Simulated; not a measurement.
**Run report: FeCo, band-structure calculation**

System: FeCo (2 atoms in the cell).
Method: DFT r2SCAN, scalar-relativistic, plane waves, PAW, spin-polarised.

The structure was made by a generator, so it may or may not be a known phase. Figures and captions count atoms from 1; the log counts them from 0 in places.

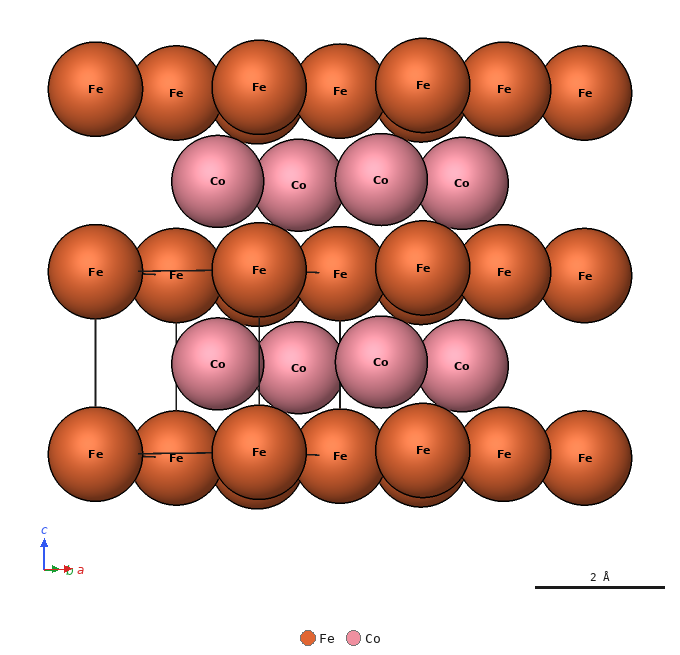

The structure (spheres-only view of the cell of the calculation, repeated 2 × 2 × 2, seen at an oblique angle). An atom can appear more than once, as a periodic image.

**The input**
```yaml
crystal:
  lattice:
    - [2.8448268025, 0.0, 0.0]
    - [0.0, 2.8448268025, 0.0]
    - [0.0, 0.0, 2.8448268025]
  atoms:
    - { symbol: Fe, position: [0.0, 0.0, 0.0], spin: 4.0 }
    - { symbol: Co, position: [0.5, 0.5, 0.5], spin: 3.0 }
basis:
  ecutwfc: 500
kpoints:
  mp_grid: { grid: [20, 20, 20] }
  band_path:
    path:
      - [[0.0, 0.0, 0.0], [0.0, 0.5, 0.0], [0.5, 0.5, 0.0], [0.0, 0.0, 0.0], [0.5, 0.5, 0.5], [0.0, 0.5, 0.0]]
      - [[0.5, 0.5, 0.5], [0.5, 0.5, 0.0]]
    npoints: 14
hamiltonian:
  xc: r2scan
scf:
  occupations: { method: gaussian, width: 0.1 }
  n_extra_bands: 6
output:
  forces: true
  stress: true
  eigenvalues: true
  populations: true
  dos: { projected: true, de: 0.02, nscf_kmesh: { grid: [24, 24, 24] } }
  bader: true
  write_density: true
  write_potential: true
  elf: true
  volumetric_format: npy
magnetization:
  spin_polarized: true
```

Launched with:
```bash
dft run input.yaml --threads 1 --pin off --max-ram 2560MiB --backend cpu --events-out ev --progress --plain --runs-dir out
```

**The program's output**
```
Warning: the band count 23 (scf.n_extra_bands) hosts the net moment |M| = 7.0000 μB (N_el = 33) but caps the reachable moment at 2·n_bands − N_el = 13.0000 μB, below the 24 bands that the automatic rule leaves for it — a moment growing past the seed, or the majority channel's smearing tail, pins there with fewer empty majority states than that count leaves; raise or omit scf.n_extra_bands unless the cap is intended
scf.n_extra_bands = 6 over 17 filled bands (N_el = 33.0): the run solves 23 bands
Engine: dft, x86_64-unknown-linux-gnu
Pseudopotentials: kind: paw
Pseudopotential: Fe, paw, valence charge 16, recommended cutoff 500 eV (meta_gga), Fe.paw
Pseudopotential: Co, paw, valence charge 17, recommended cutoff 500 eV (meta_gga), Co.paw
Functional definition: r2SCAN
  parameter k0 = 0.174
  parameter k1 = 0.065
  parameter a1 = 4.9479
  exchange = r2scan_x(k0 = k0, k1 = k1, a1 = a1)
  correlation = r2scan_c
Crystal: 2 atoms, lattice volume = 23.023 Å³
Basis set: ecut = 500 eV, 587 PW (Γ), exchange–correlation on 96×96×96 points (64 copies of the dense FFT grid, shifted against one another)
Bands: 23, of which v1, the nominal top of the filled ones, is band 17 counted from 1 (16 counted from 0)
Symmetry: 48 space group operations
Space group: Pm-3m (ITA 221), of the structure as read, at distance tolerance 2.8e-5 Å
Magnetic group: BNS 221.92 (UNI 1594), of the structure as read, at distance tolerance 2.8e-5 Å
k-points: 286 of 8000
Non-local potential: Fe, projectors of the file, l = 0: 3, l = 1: 2, l = 2: 3, l = 3: 1
Non-local potential: Co, projectors of the file, l = 0: 3, l = 1: 2, l = 2: 3, l = 3: 1
PAW form: soft (Blöchl's): semilocal exchange-correlation on the pseudo side does not see the compensation charge
PAW frozen core: Fe, regenerated for the run's functional (the file was generated under x = pbe(κ = 0.804, μ = 0.2195149727645171), c = pbe(β = 0.06672455060314922))
PAW frozen core: Co, regenerated for the run's functional (the file was generated under x = pbe(κ = 0.804, μ = 0.2195149727645171), c = pbe(β = 0.06672455060314922))
PAW one-centre angular grid: Fe, 590 points (default); XC on 160 Gauss nodes
PAW one-centre angular grid: Co, 590 points (default); XC on 160 Gauss nodes
Initial density: superposition of atomic densities (chi_scale 0.1, normalization cell)
Starting moments: Σ|m| = 7 μB on 2 of 2 sites
Initial wavefunctions: pseudopotential atomic-orbital guess
Functional: x = r2scan, c = r2scan; τ floored in thin density (d = 2e-4 eV/Å³)
SCF iter   1: F=—  HF=-9616.300518 eV  |F-HF|=—  |Δ(HF+E_count)|=         —  Δρ=8.08e-2 (↑8.08e-2 ↓5.05e-2)  dr2=1.69e0  dr2_τ=2.56e-2  dr2_m=3.57e-1  M=5.509 μB ∫|m|=5.752 μB  β_m=1.00  ethr=3.10e-3  ⟨swp⟩=5.2  Hψ=48515  notcnv=0
Mixer restart at iter 1: flushing history
preconditioner: auto → none  [metal: Δε(μ)=0.011 eV  Ē_g=10.109 eV  σ=0.100 eV  W_gap=0.06  n_scr=6 (ndim 8)  ℏωp=31.9 eV  f_vac=0.000  D(μ)=0.91/eV (n_scr^D=6)  sad-step TF]
SCF iter   2: F=—  HF=-9616.516292 eV  |F-HF|=—  |Δ(HF+E_count)|=   2.16e-1  Δρ=2.60e-2 (↑1.80e-2 ↓2.60e-2)  dr2=2.57e-1  dr2_τ=1.01e-2  dr2_m=1.76e-2  M=5.224 μB ∫|m|=5.745 μB  β_m=1.00  ethr=3.10e-3  ⟨swp⟩=2.4  Hψ=24787  notcnv=0  defer=643  κ⁻¹=1.0e0(r=1)
SCF iter   3: F=—  HF=-9617.198411 eV  |F-HF|=—  |Δ(HF+E_count)|=         —  Δρ=3.21e-2 (↑3.21e-2 ↓1.78e-2)  dr2=1.91e-1  dr2_τ=1.37e-3  dr2_m=6.73e-2  M=4.978 μB ∫|m|=5.529 μB  β_m=1.00  ethr=7.80e-4  ⟨swp⟩=2.4  Hψ=20741  notcnv=0  defer=643
Mixer restart at iter 3: flushing history
SCF iter   4: F=—  HF=-9618.252851 eV  |F-HF|=—  |Δ(HF+E_count)|=    1.05e0  Δρ=8.57e-2 (↑5.54e-2 ↓8.57e-2)  dr2=2.66e0  dr2_τ=6.66e-3  dr2_m=8.95e-2  M=4.835 μB ∫|m|=5.393 μB  β_m=1.00  ethr=1.52e-4  ⟨swp⟩=3.1  Hψ=30966  notcnv=0  defer=652
SCF iter   5: F=—  HF=-9617.878837 eV  |F-HF|=—  |Δ(HF+E_count)|=   3.74e-1  Δρ=3.18e-2 (↑1.07e-2 ↓3.18e-2)  dr2=2.55e-1  dr2_τ=9.85e-3  dr2_m=3.21e-2  M=4.860 μB ∫|m|=5.391 μB  β_m=1.00  ethr=1.52e-4  ⟨swp⟩=3.4  Hψ=35921  notcnv=0  defer=611  κ⁻¹=1.0e0(r=1)
SCF iter   6: F=—  HF=-9617.857997 eV  |F-HF|=—  |Δ(HF+E_count)|=   2.08e-2  Δρ=1.05e-2 (↑5.54e-3 ↓1.05e-2)  dr2=4.75e-2  dr2_τ=3.45e-4  dr2_m=1.95e-3  M=4.859 μB ∫|m|=5.391 μB  β_m=1.00  ethr=1.52e-4  ⟨swp⟩=2.5  Hψ=30056  notcnv=0  defer=628  κ⁻¹=4.3e-2(r=2)
SCF iter   7: F=—  HF=-9617.870456 eV  |F-HF|=—  |Δ(HF+E_count)|=   1.25e-2  Δρ=3.92e-3 (↑2.69e-3 ↓3.92e-3)  dr2=8.30e-3  dr2_τ=6.25e-5  dr2_m=2.61e-4  M=4.853 μB ∫|m|=5.387 μB  β_m=1.00  ethr=1.44e-4  ⟨swp⟩=2.0  Hψ=17492  notcnv=0  defer=626  κ⁻¹=4.8e-4(r=3)
SCF iter   8: F=—  HF=-9617.880539 eV  |F-HF|=—  |Δ(HF+E_count)|=   1.01e-2  Δρ=2.27e-3 (↑1.40e-3 ↓2.27e-3)  dr2=2.50e-3  dr2_τ=2.12e-5  dr2_m=1.01e-4  M=4.845 μB ∫|m|=5.379 μB  β_m=1.00  ethr=2.52e-5  ⟨swp⟩=1.0  Hψ=13276  notcnv=0  defer=626  κ⁻¹=6.2e-5(r=4)
SCF iter   9: F=—  HF=-9617.887059 eV  |F-HF|=—  |Δ(HF+E_count)|=   6.52e-3  Δρ=3.00e-4 (↑3.00e-4 ↓2.33e-4)  dr2=1.20e-5  dr2_τ=3.26e-7  dr2_m=4.18e-6  M=4.833 μB ∫|m|=5.367 μB  β_m=1.00  ethr=7.58e-6  ⟨swp⟩=2.0  Hψ=20229  notcnv=0  defer=626  κ⁻¹=1.5e-6(r=5)
SCF iter  10: F=—  HF=-9617.887229 eV  |F-HF|=—  |Δ(HF+E_count)|=   1.70e-4  Δρ=1.83e-4 (↑1.60e-4 ↓1.83e-4)  dr2=6.21e-6  dr2_τ=1.03e-7  dr2_m=1.94e-6  M=4.831 μB ∫|m|=5.365 μB  β_m=1.00  ethr=3.64e-8  ⟨swp⟩=2.0  Hψ=22665  notcnv=0  defer=626  κ⁻¹=4.0e-7(r=6)
SCF iter  11: F=—  HF=-9617.887299 eV  |F-HF|=—  |Δ(HF+E_count)|=   7.00e-5  Δρ=6.80e-5 (↑5.24e-5 ↓6.80e-5)  dr2=9.61e-7  dr2_τ=1.23e-8  dr2_m=1.64e-7  M=4.830 μB ∫|m|=5.363 μB  β_m=1.00  ethr=1.88e-8  ⟨swp⟩=2.0  Hψ=22670  notcnv=0  defer=626  κ⁻¹=1.4e-7(r=7)
SCF iter  12: F=—  HF=-9617.887305 eV  |F-HF|=—  |Δ(HF+E_count)|=   6.43e-6  Δρ=2.93e-5 (↑1.93e-5 ↓2.93e-5)  dr2=2.96e-7  dr2_τ=3.66e-9  dr2_m=2.80e-8  M=4.830 μB ∫|m|=5.362 μB  β_m=1.00  ethr=2.91e-9  ⟨swp⟩=2.0  Hψ=22647  notcnv=0  defer=626  κ⁻¹=8.9e-9(r=8)
SCF iter  13: F=—  HF=-9617.887306 eV  |F-HF|=—  |Δ(HF+E_count)|=   6.31e-7  Δρ=1.45e-5 (↑8.41e-6 ↓1.45e-5)  dr2=8.42e-8  dr2_τ=7.51e-10  dr2_m=3.62e-9  M=4.830 μB ∫|m|=5.362 μB  β_m=1.00  ethr=8.97e-10  ⟨swp⟩=2.0  Hψ=22044  notcnv=0  defer=626  κ⁻¹=1.8e-8(r=8)
SCF iter  14: F=—  HF=-9617.887306 eV  |F-HF|=—  |Δ(HF+E_count)|=   1.90e-7  Δρ=2.48e-6 (↑2.48e-6 ↓2.09e-6)  dr2=7.96e-10  dr2_τ=3.91e-11  dr2_m=3.79e-10  M=4.830 μB ∫|m|=5.362 μB  β_m=1.00  ethr=2.55e-10  ⟨swp⟩=2.0  Hψ=21495  notcnv=0  defer=626  κ⁻¹=6.3e-8(r=8)
SCF iter  15: F=-9617.887306 eV  HF=-9617.887306 eV  |F-HF|=1.41e-9  |Δ(HF+E_count)|=   3.56e-8  Δρ=6.29e-6 (↑1.19e-6 ↓6.29e-6)  dr2=1.15e-8  dr2_τ=6.70e-11  dr2_m=1.59e-9  M=4.830 μB ∫|m|=5.362 μB  ethr=2.41e-12  ⟨swp⟩=8.0  Hψ=78862  notcnv=0
SCF 1 converged in 15 iterations: F = -9617.887306 eV  dr2 = 1.15e-8
  greatest PAW one-centre occupation: 1.005 electrons in one spin orbital (limit 2), on the Fe atom at site 0 (counted from 0), in its partial waves of l = 1
```

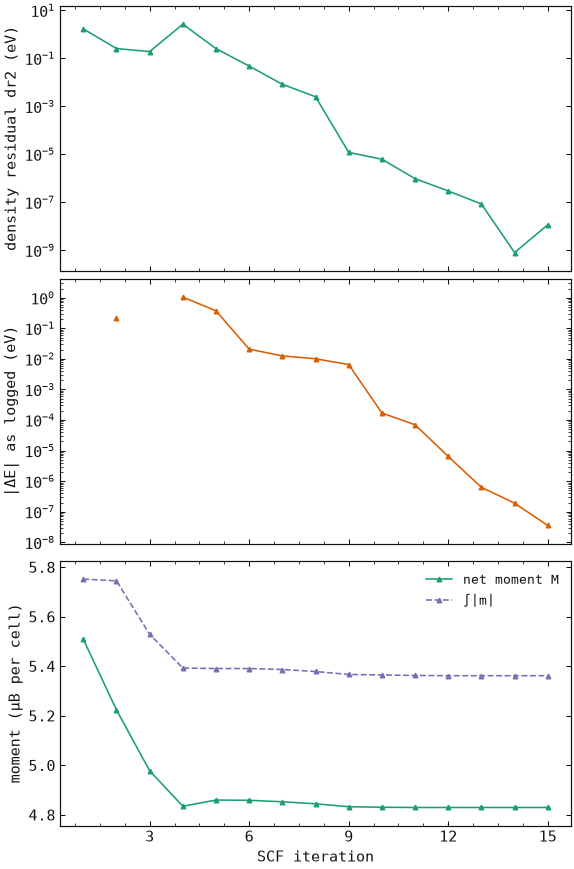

Convergence of the self-consistent field: density residual dr2, size of the energy change and magnetic moment against the SCF iteration. The residual falls unevenly and jumps up by a factor of two or more 2 times on the way down. The net moment goes from 5.5 to 4.8 μB per cell.

```
the search or the solves at the SCF's close seem to have found levels that the self-consistency loop had missed (the run counts 1). By its estimate they hold under 1e-12 electrons; where the run keeps them, the occupations were computed again with them
this state was not tested for a lower state beside it, because the mixer in use, unlike msr1, does not test its closes by its own steps (another_mixer; see scf.mixing.algorithm and scf.lower_state_search)
NSCF: frozen V_eff on 86 k-points
NSCF: frozen V_eff on 455 k-points
SCF converged after 15 iterations
Magnetization: 4.8299 μB (18.9149 up, 14.0851 down)
Absolute magnetization: 5.3640 μB (∫|ρ↑−ρ↓|, with the PAW one-centre terms)
Spin contamination: 0.1728 ħ² per cell (⟨S²⟩ above its minimum at these occupations)
Per-site moments (μB) at R_I (Å): [(3.1035245421434445, 1.0162730656368906), (1.9643235176477902, 1.0162730656368906)]
Free energy (F): -9617.887306 eV
Harris-Foulkes:  -9617.887306 eV  (|F-HF|=1.41e-9)
Internal energy: -9617.884127 eV  (E = F + TS)
E sigma→0 (E₀):  -9617.885717 eV
Entropy (-TS):   -0.003179 eV (-1.589 meV/atom)
Fermi energy:    18.482856 eV
--- Per-component energies (eV) ---
  E_band       = -529.822864
  E_kinetic    = 799.773984
  E_local      = -5001.603283  (includes V_loc(G=0)·N_el)
  E_nonlocal   = 679.971479
  E_hartree    = 2095.574758
  E_xc         = -270.218894
  E_vxc        = -396.987821  (∫ρ·V_xc dr)
  E_paw        = -2903.189459  (= ΣΔE_a)
  E_vpaw       = -828.845205  (= ΣTr[D̂ρ^β])
  E_aug_tail   = 0.000306  (compensation charges beyond the density's cutoff)
  E_vtau       = 26.718109  (kinetic-family band-sum trace: ∫τ·v_τ [+ j·A + Jᵃ·Aᵃ] dr)
  E_ewald      = -5017.608338
  E_core_change = -0.584681  (= ΣΔE_core)
  E_smearing   = -0.003179  (= −TS)
  E_closure    = 0.000000  (closes the sum)
  Σ components = -9617.887306   (vs F -9617.887306, Δ=0.00e0)
--- Forces (eV/Å), atoms counted from 1 ---
  atom   1  Fe    -0.00000000     0.00000000     0.00000000
  atom   2  Co     0.00000000    -0.00000000    -0.00000000
  max |Σ_I F_I| component: 6.52e-29 eV/Å
--- Stress (GPa, compression-positive) ---
       -1.360138       0.000000       0.000000
       -0.000000      -1.360138       0.000000
        0.000000       0.000000      -1.360138
  P = ⅓ Tr σ = -1.3601 GPa (-13.601 kbar)
--- Band table (eV; the first three rows and the last of 572) ---
  k-point 0 ↑: bands = ["-82.1916", "-74.9500", "-43.9777", "-43.9777", "-43.9777", "-39.5880", "-39.5880", "-39.5880", "8.8564", "12.1508", "12.1508", "14.4734", "14.4734", "14.4734", "15.4746", "15.4746", "16.7486", "16.7486", "16.7486", "27.5566", "27.5566", "27.5566", "33.0800"]
  k-point 1 ↑: bands = ["-82.1915", "-74.9499", "-43.9785", "-43.9775", "-43.9775", "-39.5896", "-39.5880", "-39.5880", "8.9091", "12.1706", "12.1728", "14.4727", "14.4727", "14.4860", "15.4548", "15.4824", "16.7115", "16.7115", "16.7350", "27.1181", "27.6502", "27.6502", "33.0977"]
  k-point 2 ↑: bands = ["-82.1913", "-74.9496", "-43.9810", "-43.9771", "-43.9771", "-39.5940", "-39.5879", "-39.5879", "9.0664", "12.2302", "12.2377", "14.4715", "14.4715", "14.5237", "15.3958", "15.5059", "16.6051", "16.6051", "16.6947", "26.0738", "27.9261", "27.9261", "33.1513"]
  k-point 285 ↓: bands = ["-78.9264", "-70.1914", "-40.8190", "-40.8190", "-40.8190", "-34.9476", "-34.9476", "-34.9476", "15.3827", "15.3827", "15.3827", "15.9596", "15.9596", "15.9596", "19.9467", "19.9467", "20.5758", "20.5758", "26.7891", "26.7891", "26.7891", "27.2829", "27.2829"]
--- Löwdin populations: 2 sites ---
  site symbol       q [e]    m [muB]
     0     Fe     15.6748     3.1272
     1     Co     16.7729     1.9461
  spilling = 0.016736 (of n_electrons = 33.000000)
--- Bader charges: 2 sites ---
  site symbol  charge [e]  shift [e]    m [muB]
     0     Fe      0.2658     0.0013     3.0343
     1     Co     -0.2658     0.0013     1.7956
  estimated error of the sums over rays = 4.9e-4 e
```

**File bader_charges.tsv**
```
# site	symbol	x_ang	y_ang	z_ang	partial_charge_e	electrons	volume_ang3	relative_density_drop	shared_charge_e	partial_wave_shift_e	spin_moment_mub
# quadrature_error_electrons = 4.9e-4
0	Fe	0.0000	0.0000	0.0000	0.26575	25.73425	11.01	-	0.26575	0.00131	3.03429
1	Co	1.4224	1.4224	1.4224	-0.26575	27.26575	12.01	-	-0.26575	0.00131	1.79560
```

**File populations.tsv**
```
# site	symbol	l	j	q_up	q_dn
# orbitals = lowdin
# n_electrons = 33.000000
# spilling = 0.016736
0	Fe	0_3S	-	0.993585	0.994111
0	Fe	0_4S	-	0.500183	0.509930
0	Fe	1_3P	-	2.998803	2.998697
0	Fe	2_3D	-	4.908455	1.771082
1	Co	0_3S	-	0.993784	0.993733
1	Co	0_4S	-	0.486392	0.521472
1	Co	1_3P	-	2.998987	2.998219
1	Co	2_3D	-	4.880315	2.899977
```

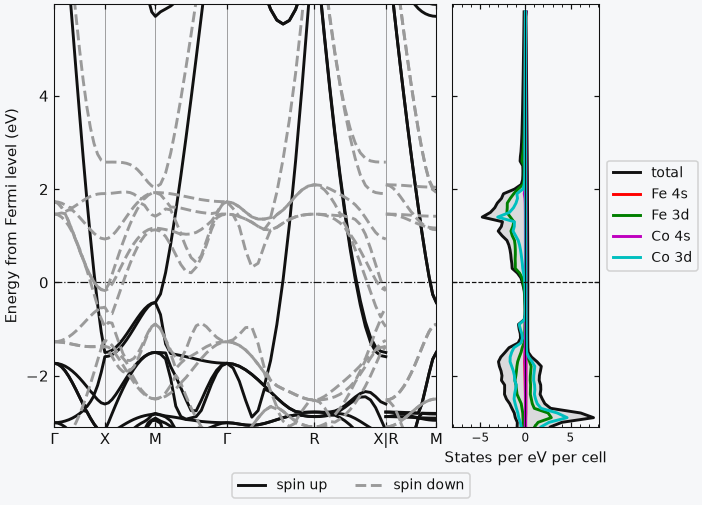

Band structure along Γ–X–M–Γ–R–X|R–M and density of states (projected on Löwdin-orthogonalised atomic shells), with energies from the Fermi level. Bands cross the Fermi level: a metal at this level of theory.

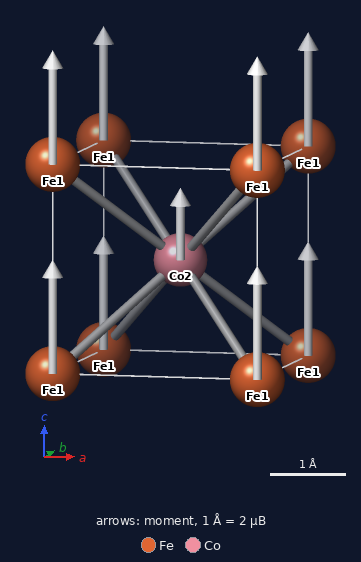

Magnetic moments of the sites as white arrows (ball-and-stick view of the cell of the calculation, seen slightly off an axis; atoms are numbered from 1 in the order of the input); small moments hardly show. The run is collinear, so the axis drawn is arbitrary. Site moments: Fe1 (3.10 μB); Co2 (1.96 μB). They are counted near the atoms and needn't add up to the moment of the cell.

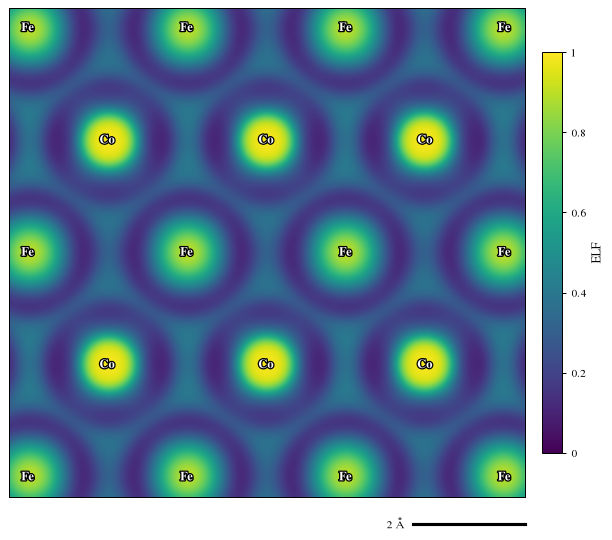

Electron localisation function on the (110) plane of the conventional cell. Atoms in the plane: Fe and Co. Fe–Co (2.46 Å): the ELF is about 0.25 at the midpoint; no shared electron pair. The strong features right at Fe and Co lie inside the PAW spheres (semicore, d or f shells) and say nothing about bonding. The plotted fields are those of the smooth pseudo-waves, so they aren't physical inside the PAW spheres.

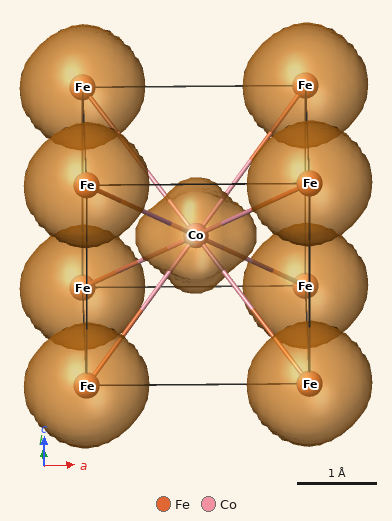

Isosurfaces of the spin density at +0.3 (orange) and −0.3 e/Å³ (purple), seen at an oblique angle. Sticks mark near contacts. The outline is the cell set on symmetry axes. The cell of the calculation (2 atoms) carries 4.8 μB net. Only one sign reaches the isovalue.

**Summary**

- outcome: converged
- space group (tolerance 0.01 Å): Pm-3m (221)
- electrons treated: 33
- free energy: −9617.8873 eV
- Fermi energy: 18.483 eV
- gap on the k-point mesh: none (metallic)
- net moment of the cell: 4.83 μB
- integrated absolute moment: 5.36 μB
- pressure: −1.36 GPa
- largest force (length of the vector): under 0.001 eV/Å
- hardware: 1 thread of AMD EPYC (Zen 3), 189 GiB of memory available, shared host
- wall time: 3.3 min
- peak memory: 0.66 GiB

**Remarks**

The electronic state found may not be the lowest one. Notes on the run: no lower state was ruled out.
